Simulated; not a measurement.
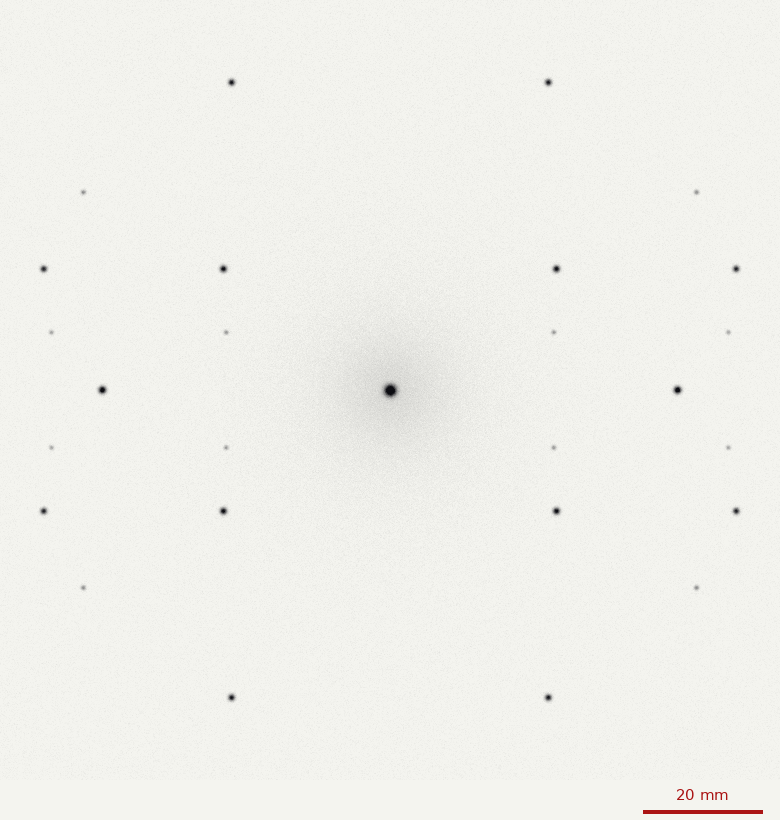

Simulated X-ray rotation photograph: Co Kα radiation (λ = 1.7902 Å), cylindrical film of radius 57.3 mm unrolled, rotation axis vertical and normal to the beam, kinematic intensities without Lorentz or polarisation factors, the film spanning ±63° about the beam; spots down to d = 1.78 Å.

### What lattice repeat along the rotation axis do the layer lines give?

The first layer line lies 9.8 mm from the equator, so tan ν = 0.170, sin ν = 0.168 and the period is λ/sin ν = 10.66 Å. Further lines follow at 20.4, 33.4, 52.0 mm.

The crystal is LaBi, space group Fm-3m (No. 225), a = 6.15 Å. Structure: coordinates from a relaxation (final pressure about 19 GPa) with DFT, PAW plane waves, r2scan, spin-orbit; the starting structure was generated, so it need not be a known form of this composition.

### About which axis was it rotated?

About [111] (or an equivalent direction), whose length in the conventional cell is 10.659 Å.

The run behind this (2 atoms in its input) took 29 s (wall time) on 2 threads of Arm Neoverse V2, with a peak memory of 0.83 GiB. Command: `dft run input.yaml --threads 2 --pin off --max-ram 3584MiB --backend cpu --events-out ev --progress --plain --runs-dir out`. The host was shared, and the program was a development build.
